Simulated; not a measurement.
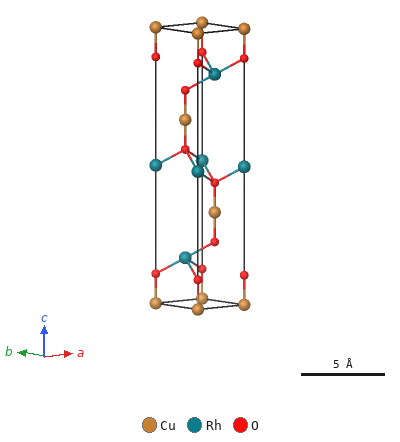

Figure 1. The input geometry (ball-and-stick view of the cell 3 times as large as that of the calculation, set on its symmetry axes, seen at an oblique angle). An atom can appear more than once, as a periodic image. Near neighbours in the periodic cell (some may lie outside the picture): Cu has 2 O at 1.83 Å; Rh has 6 O at 2.05 Å; O has 1 Cu at 1.83 Å and 3 Rh at 2.05 Å.

Run report: CuRhO2, band-structure calculation

System: CuRhO2 (R-3m, 4 atoms in the cell).
Method: DFT, LDA, plane waves, PAW, no spin polarisation.

The structure was built on a prototype by a generator; it need not be a known phase. The geometry comes from this level: r2SCAN. Figures and captions count atoms from 1; the log counts them from 0 in places.

### What the program printed
```
basis.fft_grid_basis auto: the FFT boxes are laid along the combinations [[1, -1, 0], [0, 1, 0], [0, -1, 1]] of the cell's own vectors, 3.086, 5.947 and 3.086 Å long. The dense box has 24×40×24 points. Along the cell's own vectors, as sized, it would have 40×40×40, 2.78 times as many. Of the 12 symmetry operations that the crystal satisfies within crystal.symmetry.tolerance (time reversal apart; of a slab, those that keep its plane) the dense box along the cell's own vectors carries 12, and the one as laid loses 8 of those. basis.fft_grid_basis: typed keeps the cell's own vectors: state it where this run's energies or levels are differenced outside the engine with another run's, or held beside a run that keeps those vectors. Those combinations have planes normal to reciprocal vector 3, as the cell's own vectors have. Each planar average written beside output.write_density, output.write_potential has a row for each plane of the box: 24. The volumetric files lie along those combinations, not along the cell's own vectors: a cube or XSF file states them, and fields.json those of NumPy files.
scf.n_extra_bands = 5 over 24 filled bands (N_el = 48.0): the run solves 29 bands
Engine: dft, aarch64-unknown-linux-gnu
Pseudopotentials: kind: paw
Pseudopotential: Cu, paw, valence charge 19, recommended cutoff 420 eV (normal), Cu.paw
Pseudopotential: Rh, paw, valence charge 17, recommended cutoff 420 eV (normal), Rh.paw
Pseudopotential: O, paw, valence charge 6, recommended cutoff 420 eV (normal), O.paw
Functional definition: SPW92
  exchange = slater_x
  correlation = pw_c
Crystal: 4 atoms, lattice volume = 46.784 Å³
Basis set: ecut = 420 eV, 895 PW (Γ), FFT grids on a1−a2, a2, −a2+a3
Bands: 29, of which v1, the nominal top of the filled ones, is band 24 counted from 1 (23 counted from 0)
Symmetry: 12 space group operations
Space group: R-3m (ITA 166), of the structure as read, at distance tolerance 3.6e-5 Å
k-points: 116 of 1000
Non-local potential: Cu, projectors of the file, l = 0: 3, l = 1: 2, l = 2: 3, l = 3: 1
Non-local potential: Rh, projectors of the file, l = 0: 3, l = 1: 2, l = 2: 2, l = 3: 1
Non-local potential: O, projectors of the file, l = 0: 2, l = 1: 2, l = 2: 1
PAW form: soft (Blöchl's): semilocal exchange-correlation on the pseudo side does not see the compensation charge
PAW frozen core: Cu, regenerated for the run's functional, and the local potential with it (the file was generated under x = pbe(κ = 0.804, μ = 0.2195149727645171), c = pbe(β = 0.06672455060314922))
PAW frozen core: Rh, regenerated for the run's functional, and the local potential with it (the file was generated under x = pbe(κ = 0.804, μ = 0.2195149727645171), c = pbe(β = 0.06672455060314922))
PAW frozen core: O, regenerated for the run's functional, and the local potential with it (the file was generated under x = pbe(κ = 0.804, μ = 0.2195149727645171), c = pbe(β = 0.06672455060314922))
PAW one-centre angular grid: Cu, 590 points (default); XC on 64 Gauss nodes
PAW one-centre angular grid: Rh, 590 points (default); XC on 64 Gauss nodes
PAW one-centre angular grid: O, 110 points (default); XC on 64 Gauss nodes
Initial density: superposition of atomic densities (neutral atoms: chi_scale 0, normalization atom), corrected by the library's trained network
Initial wavefunctions: pseudopotential atomic-orbital guess
Functional: x = slater, c = lda
SCF iter   1: F=—  HF=-13942.442957 eV  |F-HF|=—  |Δ(HF+E_count)|=         —  Δρ=1.95e-2  dr2=1.40e-1  ethr=1.77e-3  ⟨swp⟩=4.3  Hψ=11718  notcnv=0  defer=317
preconditioner: auto → none  [insulator: Δε(μ)=0.689 eV  Ē_g=9.948 eV  n_scr=16 (ndim 8)  ℏωp=30.7 eV  f_vac=0.032  ε∞_Penn≈10.5]
SCF iter   2: F=—  HF=-13942.416185 eV  |F-HF|=—  |Δ(HF+E_count)|=   2.68e-2  Δρ=9.88e-3  dr2=4.01e-2  ethr=2.91e-4  ⟨swp⟩=2.0  Hψ=6381  notcnv=0  defer=336
SCF iter   3: F=—  HF=-13942.403915 eV  |F-HF|=—  |Δ(HF+E_count)|=   1.23e-2  Δρ=3.23e-3  dr2=1.94e-3  ethr=8.36e-5  ⟨swp⟩=2.0  Hψ=5276  notcnv=0  defer=344
SCF iter   4: F=—  HF=-13942.404280 eV  |F-HF|=—  |Δ(HF+E_count)|=   3.65e-4  Δρ=2.64e-3  dr2=4.47e-3  ethr=4.04e-6  ⟨swp⟩=2.0  Hψ=5573  notcnv=0  defer=345
SCF iter   5: F=—  HF=-13942.403642 eV  |F-HF|=—  |Δ(HF+E_count)|=   6.37e-4  Δρ=1.52e-3  dr2=6.72e-4  ethr=4.04e-6  ⟨swp⟩=2.0  Hψ=5049  notcnv=0  defer=345
SCF iter   6: F=—  HF=-13942.403538 eV  |F-HF|=—  |Δ(HF+E_count)|=   1.04e-4  Δρ=2.07e-4  dr2=1.37e-5  ethr=1.40e-6  ⟨swp⟩=2.0  Hψ=4849  notcnv=0  defer=306
SCF iter   7: F=—  HF=-13942.403536 eV  |F-HF|=—  |Δ(HF+E_count)|=   1.72e-6  Δρ=6.22e-5  dr2=1.05e-6  ethr=2.86e-8  ⟨swp⟩=2.2  Hψ=5131  notcnv=0  defer=116
SCF iter   8: F=-13942.403536 eV  HF=-13942.403536 eV  |F-HF|=7.94e-9  |Δ(HF+E_count)|=   6.99e-8  Δρ=1.02e-5  dr2=2.01e-8  ethr=2.08e-10  ⟨swp⟩=12.4  Hψ=23816  notcnv=0
SCF 1 converged in 8 iterations: F = -13942.403536 eV  dr2 = 2.01e-8
  greatest PAW one-centre occupation: 1.000 electrons in one spin orbital (limit 2), on the Cu atom at site 0 (counted from 0), in its partial waves of l = 0
NSCF: frozen V_eff on 11 k-points
SCF converged after 8 iterations
Free energy (F): -13942.403536 eV
Harris-Foulkes:  -13942.403536 eV  (|F-HF|=7.94e-9)
Internal energy: -13942.403536 eV  (E = F + TS)
E sigma→0 (E₀):  -13942.403536 eV
Fermi energy:    12.136111 eV
--- Per-component energies (eV) ---
  E_band       = -659.496225
  E_kinetic    = 1217.765512
  E_local      = -7482.925475  (includes V_loc(G=0)·N_el)
  E_nonlocal   = 859.150159
  E_hartree    = 3061.821959
  E_xc         = -450.497717
  E_vxc        = -574.670479  (∫ρ·V_xc dr)
  E_paw        = -5353.078207  (= ΣΔE_a)
  E_vpaw       = -802.473178  (= ΣTr[D̂ρ^β])
  E_aug_tail   = 0.006089  (compensation charges beyond the density's cutoff)
  E_ewald      = -5795.911841
  E_core_change = 1.265985  (= ΣΔE_core)
  E_smearing   = -0.000000  (= −TS)
  E_closure    = 0.000000  (closes the sum)
  Σ components = -13942.403536   (vs F -13942.403536, Δ=0.00e0)
--- Forces (eV/Å), atoms counted from 1 ---
  atom   1  Cu    -0.00000000    -0.00000000    -0.00000000
  atom   2  Rh     0.00000000    -0.00000000     0.00000000
  atom   3  O      0.00000000     0.00000000     0.20129299
  atom   4  O     -0.00000000    -0.00000000    -0.20129299
  max |Σ_I F_I| component: 2.78e-17 eV/Å
--- Stress (GPa, compression-positive) ---
       -8.265546      -0.000000      -0.000000
       -0.000000      -8.265546      -0.000000
       -0.000000      -0.000000     -11.521078
  P = ⅓ Tr σ = -9.3507 GPa (-93.507 kbar)
--- Band table (eV; the first three rows and the last of 116) ---
  k-point 0: bands = ["-98.9915", "-66.3371", "-57.0327", "-56.7106", "-56.7106", "-34.2996", "-34.2996", "-34.2000", "-7.8660", "-6.3949", "3.7297", "5.2611", "5.2611", "7.8923", "8.4234", "8.8961", "8.8961", "10.0485", "10.0485", "10.1710", "10.1710", "10.5730", "10.5730", "11.4063", "14.2664", "14.9351", "14.9351", "18.5271", "20.1124"]
  k-point 1: bands = ["-98.9914", "-66.3358", "-57.0326", "-56.7113", "-56.7108", "-34.3160", "-34.3033", "-34.1972", "-7.7727", "-6.4322", "3.8691", "5.1765", "5.3505", "7.9564", "8.1084", "8.5836", "8.8769", "10.0839", "10.1160", "10.1571", "10.2024", "10.7186", "10.8590", "11.4388", "14.3966", "14.6739", "14.8533", "18.9592", "20.2954"]
  k-point 2: bands = ["-98.9913", "-66.3324", "-57.0324", "-56.7132", "-56.7113", "-34.3589", "-34.3131", "-34.1900", "-7.5233", "-6.5284", "4.2491", "5.0654", "5.5788", "7.0231", "8.0753", "8.2317", "9.1258", "10.0744", "10.1913", "10.1926", "10.3176", "10.9279", "11.3559", "11.5519", "14.1003", "14.6698", "14.7772", "19.8541", "20.7949"]
  k-point 115: bands = ["-98.9915", "-66.3371", "-57.0327", "-56.7106", "-56.7106", "-34.2996", "-34.2996", "-34.2001", "-7.7097", "-6.6228", "4.7714", "5.3453", "5.3453", "6.1742", "8.3058", "8.3058", "8.5301", "10.1307", "10.1307", "10.4296", "10.4296", "10.9917", "10.9917", "11.9026", "14.6298", "14.6298", "15.4061", "16.9105", "20.6150"]
```

### File bands.tsv
```
# k_distance	band_0	band_1	band_2	band_3	band_4	band_5	band_6	band_7	band_8	band_9	band_10	band_11	band_12	band_13	band_14	band_15	band_16	band_17	band_18	band_19	band_20	band_21	band_22	band_23	band_24	band_25	band_26	band_27	band_28
# fermi_ev = 12.136111
# lock_threshold_ev = 1e-6
# [0, 0, 0] at k_distance = 0.000000
# [0.5, 0.5, 0.5] at k_distance = 0.553653
# [0.8169064943, 0.1830935057, 0.5] at k_distance = 1.844323
# [0.5, -0.1830935057, 0.1830935057] at k_distance = 2.231188
# [0.5, 0, 0] at k_distance = 2.976876
# [0.3415467529, -0.3415467529, 0] at k_distance = 3.697039
# [0.6584532471, 0, 0.3415467529] at k_distance = 4.070660
# [0.5, 0, 0.5] at k_distance = 4.715996
# [-0.005208, 0.359375, -0.364583] at k_distance = 7.305210
# [0.096354, 0.421875, 0.421875] at k_distance = 9.000205
# [0.1, 0.4, 0.4] at k_distance = 9.062013
# levels_relative_to = fermi_ev
# free_energy_ev = -13942.403536
# largest_residual_norms_ev = 8.708e-4 1.491e-4 3.975e-4 3.663e-4 3.648e-4 4.448e-4 6.813e-4 7.904e-4 3.893e-4 5.958e-4 5.811e-4 8.632e-4 6.427e-4 8.484e-4 1.094e-3 8.441e-4 9.481e-4 5.023e-4 5.422e-4 6.667e-4 9.095e-4 5.072e-4 7.310e-4 5.703e-4 1.162e-3 1.416e-3 1.709e-3 6.480e-4 2.172e-3
0.000000	-111.127568	-78.473215	-69.168787	-68.846734	-68.846734	-46.435707	-46.435707	-46.336125	-20.002079	-18.531029	-8.406395	-6.874993	-6.874993	-4.243856	-3.712752	-3.240046	-3.240046	-2.087585	-2.087585	-1.965145	-1.965145	-1.563105	-1.563105	-0.729840	2.130335	2.799023	2.799023	6.390997	7.976248
0.553653	-111.127588	-78.473200	-69.168825	-68.846739	-68.846739	-46.435718	-46.435718	-46.336188	-19.845856	-18.758876	-7.364701	-6.790815	-6.790815	-5.961927	-3.830304	-3.830304	-3.605966	-2.005419	-2.005419	-1.706503	-1.706503	-1.144408	-1.144408	-0.233471	2.493736	2.493736	3.269950	4.774410	8.478920
1.844323	-111.127094	-78.457887	-69.168008	-68.852333	-68.851636	-46.561472	-46.544564	-46.303540	-18.985164	-18.786036	-6.981398	-6.695225	-6.314043	-6.011776	-5.485753	-4.629702	-2.081278	-1.937705	-1.918918	-1.668972	-1.305702	-1.255911	-0.444172	0.012437	1.913769	1.939528	4.523901	5.529112	8.140297
2.231188	-111.127094	-78.457887	-69.168008	-68.852333	-68.851636	-46.561472	-46.544564	-46.303540	-18.985164	-18.786036	-6.981398	-6.695225	-6.314043	-6.011776	-5.485753	-4.629702	-2.081278	-1.937705	-1.918918	-1.668972	-1.305702	-1.255911	-0.444172	0.012437	1.913769	1.939528	4.523901	5.529112	8.140297
2.976876	-111.127149	-78.459526	-69.168084	-68.854124	-68.848722	-46.605765	-46.474662	-46.306973	-19.047805	-18.817929	-7.580032	-6.677118	-6.131541	-5.727745	-5.302313	-4.587619	-2.580340	-1.716761	-1.532320	-1.484012	-1.402287	-0.768032	-0.645838	-0.512498	1.916974	2.412629	3.083039	5.595190	10.451060
3.697039	-111.127091	-78.457823	-69.167999	-68.852179	-68.851817	-46.557793	-46.548918	-46.303445	-18.979114	-18.789703	-6.965858	-6.622908	-6.381380	-6.044278	-5.493354	-4.623519	-2.066123	-1.959615	-1.929343	-1.624986	-1.314521	-1.261609	-0.421460	0.007931	1.872653	1.945595	4.796940	5.274715	8.081377
4.070660	-111.127091	-78.457823	-69.167999	-68.852179	-68.851817	-46.557793	-46.548918	-46.303445	-18.979114	-18.789703	-6.965858	-6.622908	-6.381380	-6.044278	-5.493354	-4.623519	-2.066123	-1.959615	-1.929343	-1.624986	-1.314521	-1.261609	-0.421460	0.007931	1.872653	1.945595	4.796940	5.274715	8.081377
4.715996	-111.127168	-78.459561	-69.168096	-68.854128	-68.848736	-46.605756	-46.474666	-46.306971	-19.211892	-18.636615	-7.903141	-6.556177	-6.269326	-5.868754	-4.408089	-4.185693	-2.879643	-2.304126	-1.878253	-1.483620	-1.402145	-0.760875	-0.735844	-0.227670	1.720663	2.702853	2.881691	6.434038	8.830715
7.305210	-111.127093	-78.457950	-69.168005	-68.852604	-68.851297	-46.568152	-46.536478	-46.303725	-19.010660	-18.764400	-7.102938	-6.616938	-6.404206	-5.847182	-5.508430	-4.576137	-2.157726	-1.999189	-1.900593	-1.652378	-1.307944	-1.199615	-0.490917	0.023242	1.887627	2.002379	4.395833	5.583644	8.313101
9.000205	-111.127275	-78.463241	-69.168292	-68.852126	-68.848183	-46.560021	-46.464116	-46.314925	-19.274690	-18.793451	-7.741665	-6.397736	-6.313559	-6.119250	-4.384974	-4.325828	-2.736103	-2.173876	-1.820753	-1.628494	-1.537244	-0.915440	-0.684856	-0.290964	0.652779	2.566449	3.923574	7.509575	8.531731
9.062013	-111.127301	-78.464227	-69.168339	-68.851576	-68.848036	-46.547510	-46.461238	-46.317085	-19.324411	-18.799537	-7.735971	-6.454436	-6.346808	-6.034056	-4.349446	-4.314988	-2.743123	-2.144782	-1.817090	-1.697885	-1.665530	-0.939216	-0.697545	-0.254520	0.689714	2.550470	3.908983	7.413711	8.921379
```

### File rho_z.tsv
```
# z_ang	rho[e/angstrom^3]
# format = dft-planar-average/11
# lattice	1.542750119	0.890707197	5.674300491
# lattice	-1.542750119	0.890707197	5.674300491
# lattice	0.000000000	-1.781414393	5.674300491
# sites	4
# site	29	0.000000000	0.000000000	0.000000000
# site	45	0.000000000	0.000000000	8.511450737
# site	8	0.000000000	0.000000000	1.825517213
# site	8	0.000000000	0.000000000	15.197384260
0.000000	2.091303e0
0.247807	1.943780e0
0.495614	1.591484e0
0.743420	1.208656e0
0.991227	9.084116e-1
1.239034	7.172431e-1
1.486841	6.229371e-1
1.734647	6.077269e-1
1.982454	6.539965e-1
2.230261	7.405851e-1
2.478068	8.450531e-1
2.725875	9.380049e-1
2.973681	9.769243e-1
3.221488	9.380049e-1
3.469295	8.450531e-1
3.717102	7.405851e-1
3.964908	6.539965e-1
4.212715	6.077269e-1
4.460522	6.229371e-1
4.708329	7.172431e-1
4.956136	9.084116e-1
5.203942	1.208656e0
5.451749	1.591484e0
5.699556	1.943780e0
```

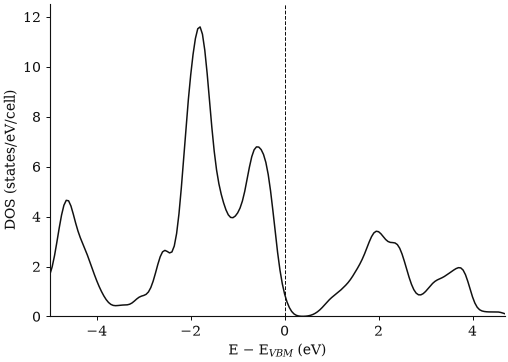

Figure 2. Density of states (the curve is built from the levels of the k mesh with Gaussians 0.3 eV wide, which also blur the band edges), with energies from the valence-band top. There is a gap of 0.69 eV on the k-point mesh. Small ripples come from the finite k-point mesh.

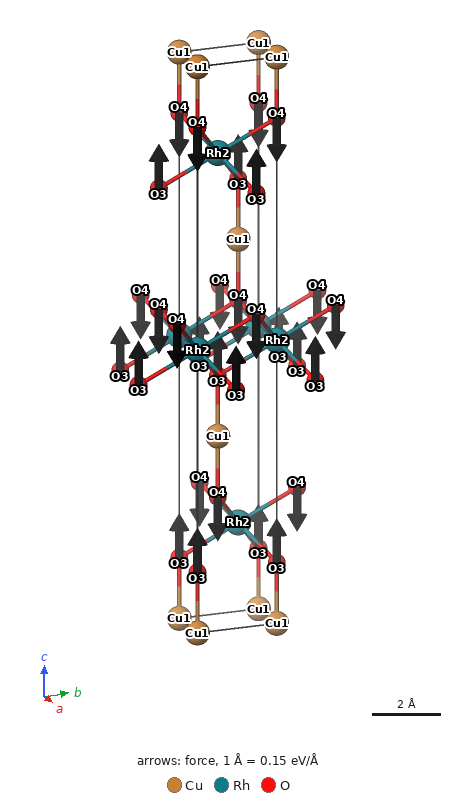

Figure 3. Forces on the atoms as black arrows (ball-and-stick view of the cell 3 times as large as that of the calculation, set on its symmetry axes, seen slightly off an axis; bonded neighbours outside the cell are drawn too; atoms are numbered from 1 in the order of the input). The largest act on O3, O4 (0.20 eV/Å). The geometry is not a stationary point of this energy.

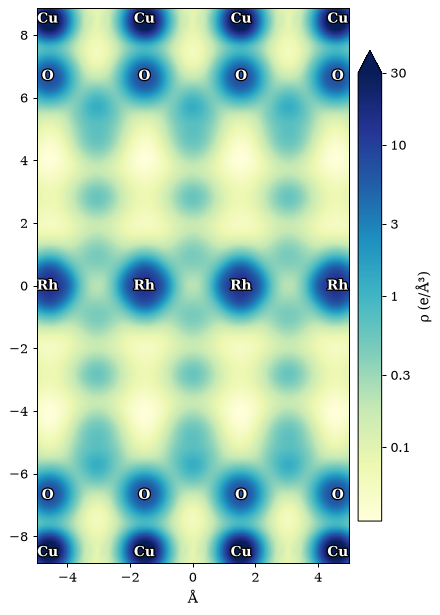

Figure 4. Valence charge density (pseudo) on the (100) plane of the conventional cell. Cu–O (1.83 Å): ρ is about 0.9 e/Å³ halfway. Away from the nuclei the density in this plane falls to 0.03 e/Å³ at its lowest. In a PAW calculation such maps are meaningful between the atoms, not at the nuclei.

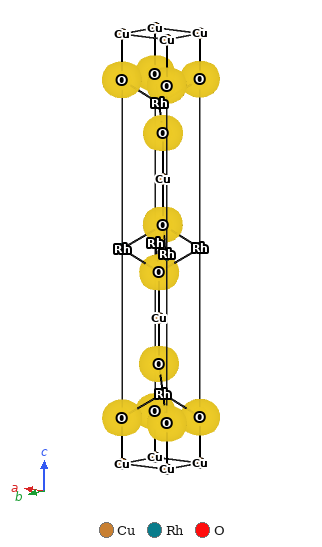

Figure 5. Isosurface of the ELF at 0.7 (yellow), seen at an oblique angle. Core shells and regions of very low density are left out. Sticks mark near contacts. The outline is the cell set on symmetry axes. Along the contacts the grid gives the following. Cu–O (1.83 Å): the ELF is about 0.25 at the midpoint. Rh–O (2.05 Å): the ELF is about 0.15 at the midpoint.

The run was set up as follows.

### Input
```yaml
crystal:
  lattice:
    - [1.5427501191, 0.8907071966, 5.674300491]
    - [-1.5427501191, 0.8907071966, 5.674300491]
    - [0.0, -1.7814143931, 5.674300491]
  atoms:
    - { symbol: Cu, position: [0.0, 0.0, 0.0] }
    - { symbol: Rh, position: [0.5, 0.5, 0.5] }
    - { symbol: O, position: [0.1072388991, 0.1072388991, 0.1072388991] }
    - { symbol: O, position: [0.8927611009, 0.8927611009, 0.8927611009] }
kpoints:
  mp_grid: { grid: [10, 10, 10] }
  band_path:
    path:
      - [0.0, 0.0, 0.0]
      - [0.5, 0.5, 0.5]
      - [0.8169064943, 0.1830935057, 0.5]
      - [0.5, -0.1830935057, 0.1830935057]
      - [0.5, 0.0, 0.0]
      - [0.3415467529, -0.3415467529, 0.0]
      - [0.6584532471, 0.0, 0.3415467529]
      - [0.5, 0.0, 0.5]
      - [-0.005208, 0.359375, -0.364583]
      - [0.096354, 0.421875, 0.421875]
      - [0.1, 0.4, 0.4]
    npoints: 1
hamiltonian:
  xc: lda
scf:
  occupations: { method: fixed }
  n_extra_bands: 5
output:
  forces: true
  stress: true
  eigenvalues: true
  write_density: true
  write_potential: true
  elf: true
  volumetric_format: npy
```

Run as:
```bash
dft run input.yaml --threads 2 --pin off --max-ram 2211MiB --backend cpu --events-out ev --progress --plain --runs-dir out
```

### Summary

| quantity | value |
| --- | --- |
| outcome | converged |
| space group (tolerance 0.01 Å) | R-3m (166) |
| electrons treated | 48 |
| free energy | −13942.4035 eV |
| Fermi energy | 12.136 eV |
| gap on the k-point mesh | 0.69 eV |
| pressure | −9.35 GPa |
| largest force (length of the vector) | 0.201 eV/Å |
| hardware | 2 threads of Arm Neoverse V2, 24 GiB of memory available, shared host |
| wall time | 5.9 s (CPU time 11 s) |
| peak memory | 0.4 GiB |

### Remarks

The cell is under a tension of 9.4 GPa at this level, so it is not at its equilibrium volume.
